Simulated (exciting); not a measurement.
## Electronic structure of MnO in real space

Input

```
<input>
  <title>MnO</title>
  <structure speciespath="./" tshift="false">
    <crystal scale="1">
      <basevect>5.050082665956 0.000000000000 0.000000000000</basevect>
      <basevect>0.000000000000 5.050082665956 0.000000000000</basevect>
      <basevect>0.000000000000 0.000000000000 5.050082665956</basevect>
    </crystal>
    <species speciesfile="Mn.xml" rmt="2">
      <atom coord="0.000000000000 0.000000000000 0.000000000000" bfcmt="0 0 -8"/>
    </species>
    <species speciesfile="O.xml" rmt="1.45">
      <atom coord="0.500000000000 0.500000000000 0.500000000000" bfcmt="0 0 0"/>
    </species>
  </structure>
  <groundstate do="fromscratch" ngridk="10 10 10" rgkmax="7.5" gmaxvr="14" lmaxapw="10" lmaxmat="10" lmaxvr="8" xctype="GGA_PBE_SOL" stype="Fermi Dirac" swidth="0.00183747" nempty="24" ValenceRelativity="iora*" epsengy="1e-05" epspot="1e-05" maxscl="90" tforce="true" outputlevel="normal">
    <spin reducebf="0.5"/>
  </groundstate>
  <properties>
    <chargedensityplot>
      <plot3d>
        <box grid="14 14 14">
          <origin coord="0 0 0"/>
          <point coord="1 0 0"/>
          <point coord="0 1 0"/>
          <point coord="0 0 1"/>
        </box>
      </plot3d>
    </chargedensityplot>
    <elfplot>
      <plot3d>
        <box grid="14 14 14">
          <origin coord="0 0 0"/>
          <point coord="1 0 0"/>
          <point coord="0 1 0"/>
          <point coord="0 0 1"/>
        </box>
      </plot3d>
    </elfplot>
    <exccplot>
      <plot3d>
        <box grid="14 14 14">
          <origin coord="0 0 0"/>
          <point coord="1 0 0"/>
          <point coord="0 1 0"/>
          <point coord="0 0 1"/>
        </box>
      </plot3d>
    </exccplot>
  </properties>
</input>
```

Command:

```sh
OMP_NUM_THREADS=1 exciting_smp
```

Below, planes, directions and counts refer to the conventional cell (a = 2.67 Å, b = 2.67 Å, c = 2.67 Å, α = 90.00°, β = 90.00°, γ = 90.00°).

Space group Pm-3m; a generated structure, not necessarily the stable one; built by placing these elements on a known structure type; spin-polarised.

All numbers below come from exciting sodium, Kohn-Sham DFT of a periodic cell, PBEsol, all-electron LAPW+lo, shipped species files.

The calculation treats all electrons.

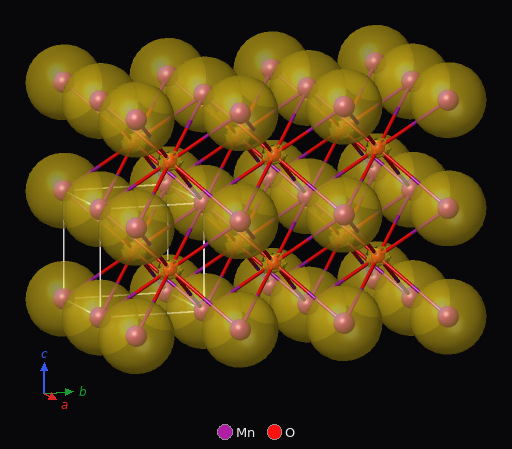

Figure 1. Isosurface of the spin density (up minus down) at +0.2 e/Å³ (yellow), seen slightly off an axis. Sticks mark near contacts.

> Which atoms carry the moments, and with what signs?

The largest spin moments sit on Mn: +3.6 μB in one cell of 2 atoms, with smaller moments on other sites: O (up to +0.10 μB): parallel main moments, as they must be, since the calculation's own cell holds one magnetic site. The cell of the calculation (2 atoms) carries 4.1 μB of net spin moment.

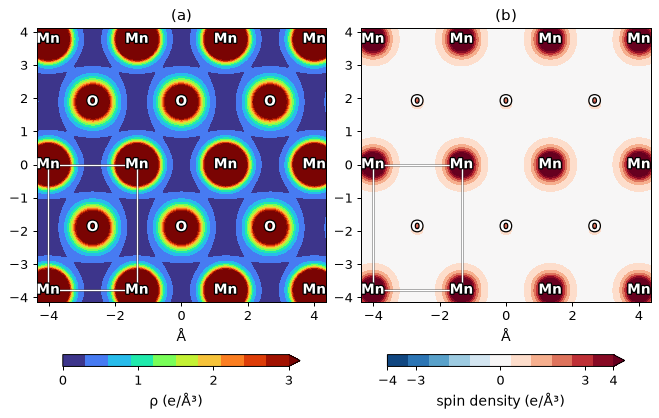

Figure 2. (a) total electron density; (b) magnetisation density (up minus down) on the (011̄) plane of the conventional cell.

> What do the fields say about this system?

Atoms in the plane: Mn and O.
Mn–O (2.31 Å): ρ is about 0.31 e/Å³ halfway.
Between the atoms the lowest density in this plane is 0.16 e/Å³.

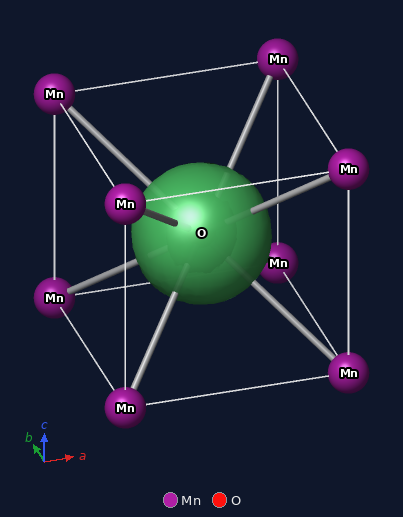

Figure 3. Isosurface of the ELF at 0.7 (green), seen at an oblique angle. Only the valence region is drawn (cores and ρ < 0.01 e/Å³ removed). Sticks mark near contacts.

> Describe the localisation domains.

At this value the surface marks out one region wrapped around O (its valence shell), counted in one cell of 2 atoms. Regions shared between cells count once. Along the contacts the grid gives the following. Mn–O (2.31 Å): the ELF is about 0.15 at the midpoint: no shared electron pair shows on this line.

Run time: the PBEsol single point behind this (2 atoms in its input) took 2.9 min (wall time) on one thread of Intel Xeon 6975P-C (Granite Rapids). The host was shared, so the time is rough.
